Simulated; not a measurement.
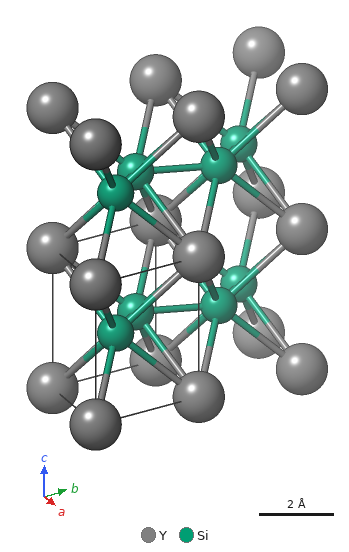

Reference structure: crystalline YSi2 (built on the AlB2 type). A ball-and-stick model of the cell of the calculation, repeated 1 × 2 × 2 with one cell outlined, seen slightly off an axis.

All numbers below come from DFT PBE, scalar-relativistic, plane waves, PAW. Set-up: plane-wave cutoff 420 eV; k-point mesh 10 × 10 × 8; occupations gaussian; smearing width 0.05 eV; no spin polarisation.

The variant: The cell is strained by +0.9 % along [2 3 −3], −0.7 % along [3 −2 −1], −2.2 % along [1 1 1] (volume −2.0 %) and atoms are displaced by up to 0.04 Å (root mean square over those that move 0.03 Å) relative to the cell: Y 0.03 Å along [−1 −1 0]. No relaxation follows.

Question: What does the calculation give for the changed structure?

Answer: Among the bonded contacts that change: Si–Y 3.087 → 2.967 to 3.147 Å, Si–Si 2.371 → 2.314 to 2.395 Å. The space group (tolerance 0.01 Å) goes from P6/mmm (No. 191) to P1 (No. 1). Energy change: +9.5 meV per atom. Pressure: 0.0 GPa before, 2.1 GPa after. The principal stresses (compression positive) are 3.7 GPa along [3 2 2], 2.2 GPa along [1 −1 −1], 0.2 GPa along [1 2 −2]. The largest force is 0.5 eV/Å, on a Si atom. The forces mostly point back along the displacements (cosine −0.76). It is metallic before and after.

The changed structure in the same view:

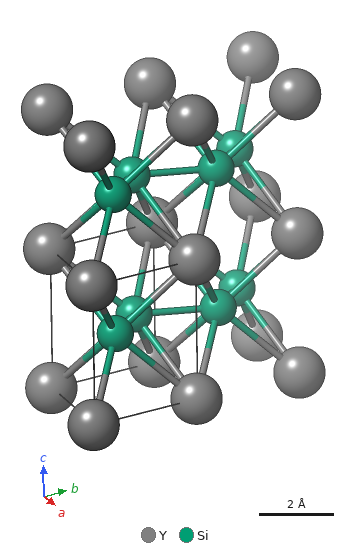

Wall-clock times with 3 atoms in the input: PBE single point, 15 s; PBE cell relaxation, 17 s. They ran on 2 threads of Arm Neoverse V1. Launch command: `dft run input.yaml --threads 2 --pin off --max-ram 2662MiB --backend cpu --events-out ev --progress --plain --runs-dir out`. This isn't a like-for-like benchmark. The hosts were shared, and the program was a development build.
